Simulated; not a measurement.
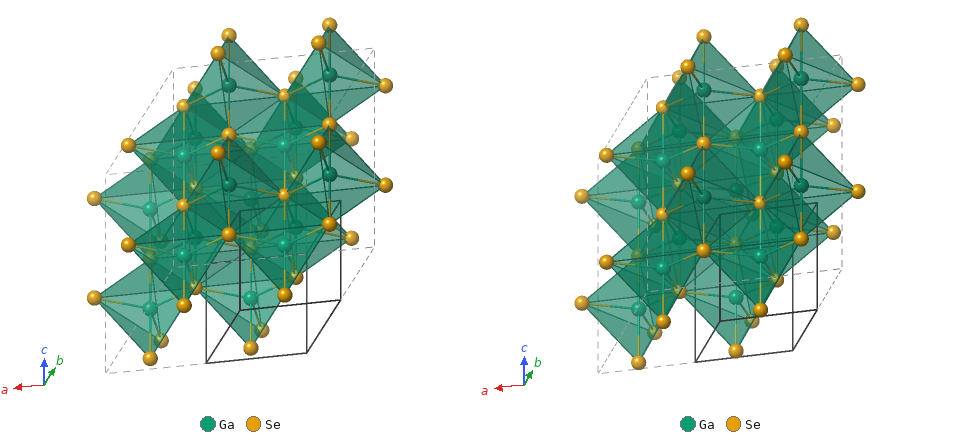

Polyhedra are drawn about Ga (bonds: Ga–Se below 3 Å); other atoms are plain spheres. Two views of the same piece.

The compound is GaSe, taken as the end point of a relaxation with the program, DFT r2SCAN, scalar-relativistic, plane waves, PAW; the starting structure was generated, so it need not be a known form of this composition.

What figure surrounds each Ga atom, and what does it share with the other drawn polyhedra?

Ga: GaSe5 trigonal bipyramid, sharing corners with eight neighbours and edges with six neighbours.

How do these polyhedra hang together as a whole?

They form a three-dimensional framework of corner- and edge-sharing trigonal bipyramids.

Time and hardware: the r2SCAN cell relaxation behind this (4 atoms in its input) took 6.7 min of wall time on one thread (processor not recorded). The program was a development build.
